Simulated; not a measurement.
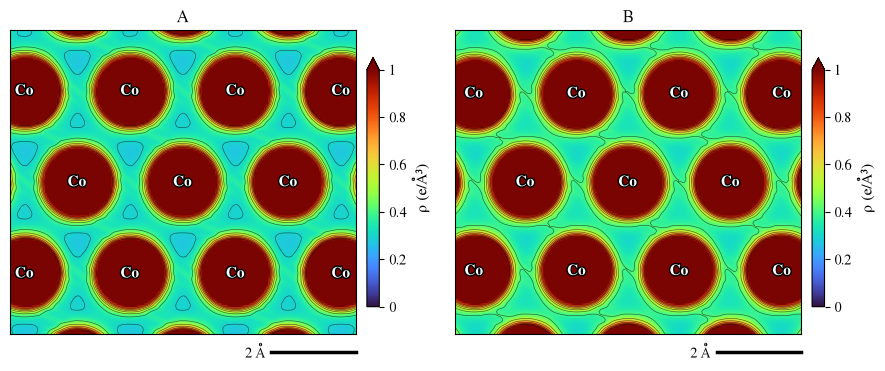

Co. The valence charge density (pseudo) of two cells that differ in size, on the (001) plane of each (indices in the axes of the calculation cell), at one length scale and on one colour scale: A has 10.9 Å³ an atom and B 10.0.

Computed with DFT, PBE, plane waves (420 eV) with PAW, scalar-relativistic.

In a PAW calculation such maps are meaningful between the atoms, not at the nuclei.

The larger cell:

```xyz
2
Lattice="-1.6763 1.3794 1.2285 1.3794 -1.6763 1.2285 3.1077 3.1077 -1.7724" Properties=species:S:1:pos:R:3 pbc="T T T"
Co   -1.5495    1.2525    1.2285
Co    0.5146    2.2961    0.3423
```

The smaller cell: a = 2.426 Å, b = 2.426 Å, c = 4.609 Å, α = 105.21°, β = 105.21°, γ = 120.05°.

**What does the compression do to the bonding and the properties?**

From the larger cell to the smaller, one Co–Co contact goes from 2.49 to 2.43 Å, and the density at its midpoint from 0.36 to 0.4 e/Å³; the pressure goes from −0.3 to 22 GPa.

Timing: of two timed runs behind this (PBE equation of state; inputs of 2 atoms), the shorter took 67 s of wall time and the longer 70 s, on 2 threads of Intel Xeon Platinum 8259CL (Skylake/Cascade Lake). The hosts were shared, so the times are rough. The program was a development build.
